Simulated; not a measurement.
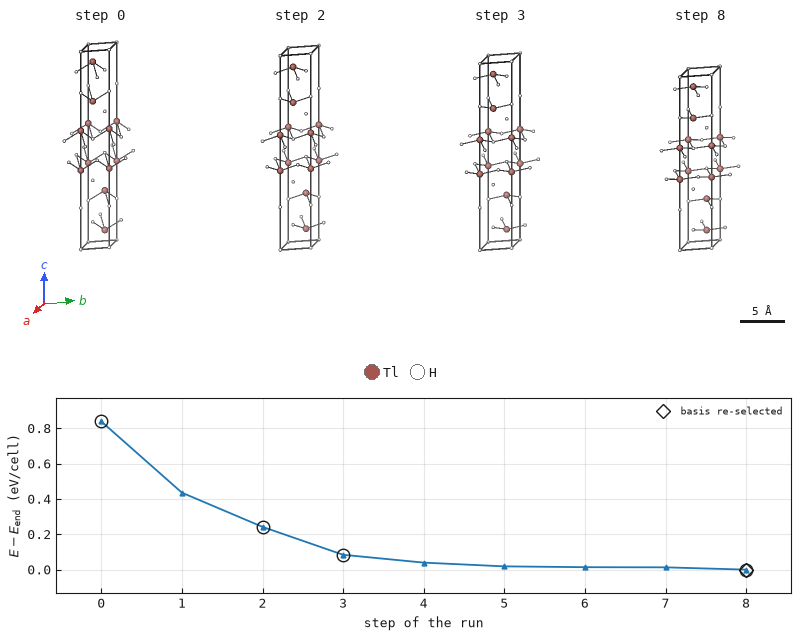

Frames of a relaxation of crystalline Tl2H3 (built on the tetradymite_166 type) (coarse preliminary run), marked on the history of the run. A ball-and-stick model of the conventional cell (3 times the calculation's cell), seen slightly off an axis. Lengths and directions refer to the drawn axes.

Case: tetradymite type (R-3m, No. 166).

These are results of DFT PBE, scalar-relativistic, plane waves, PAW, not measurements. (plane-wave cutoff 420 eV; k-point mesh 6 × 6 × 6; occupations gaussian; smearing width 0.1 eV; no spin polarisation; cell and atoms relaxed; force threshold 0.04 eV/Å; at most 70 steps)

What happens along the run?

The energy falls by 0.839 eV per cell of the calculation in 7 accepted moves (8 points after the start). Largest force component: 1 eV/Å at the start, 0.016 eV/Å at the end. Pressure: 3.91 GPa at the start and 0.14 GPa at the end. The SCF was repeated once at an unchanged geometry on a basis and grid sized afresh for the cell, which shifted the energy by 12.9 meV per cell of the calculation at most. The largest moves relative to the cell, 0.52 Å, are those of H atoms. By element the largest moves are H 0.52 Å, Tl 0.19 Å. The volume changes by +9.3 %, with a = b 3.379 → 3.773 Å (+11.7 %), c 23.499 → 20.600 Å (−12.3 %). Among the contacts that change: H–Tl 2.369 → 2.227 Å. The space group stays R-3m (No. 166). Energy changes below include the shifts from bases selected anew. From step 0 to 2: H atoms move most (0.26 Å), volume +13.6 %, energy −0.597 eV per cell of the calculation. From step 2 to 3: H atoms move most (0.18 Å), volume +3.2 %, energy −0.158 eV per cell of the calculation. From step 3 to 8: H atoms move most (0.12 Å), volume −6.7 %, energy −84.0 meV per cell of the calculation.

```
step  E − E(0), meV/atom  largest force component, eV/Å  pressure, GPa  volume, Å³/atom                      note
   0                0.00                         1.0239           3.91           15.495                          
   1              -80.65                         0.2453           1.71           16.481                          
   2             -119.36                         0.2383           0.21           17.594                          
   3             -150.97                         0.2204          -0.88           18.150                          
   4             -159.84                         0.0170          -1.45           18.050                          
   5             -164.08                         0.0197          -0.52           17.531                          
   6             -165.01                         0.0220           0.03           17.089                          
   7             -165.19                         0.0179           0.02           16.933                          
   8             -167.77                         0.0156           0.14           16.933  same geometry, new basis
```

Cost: the PBE cell relaxation behind this (5 atoms in its input) took 25 s of wall time on one thread of Arm Neoverse V1, with a peak memory of 0.36 GiB. Command: `dft run input.yaml --threads 1 --pin off --max-ram 2560MiB --backend cpu --events-out ev --progress --plain --runs-dir out`. The host was shared, so the time is rough. The program was a development build.
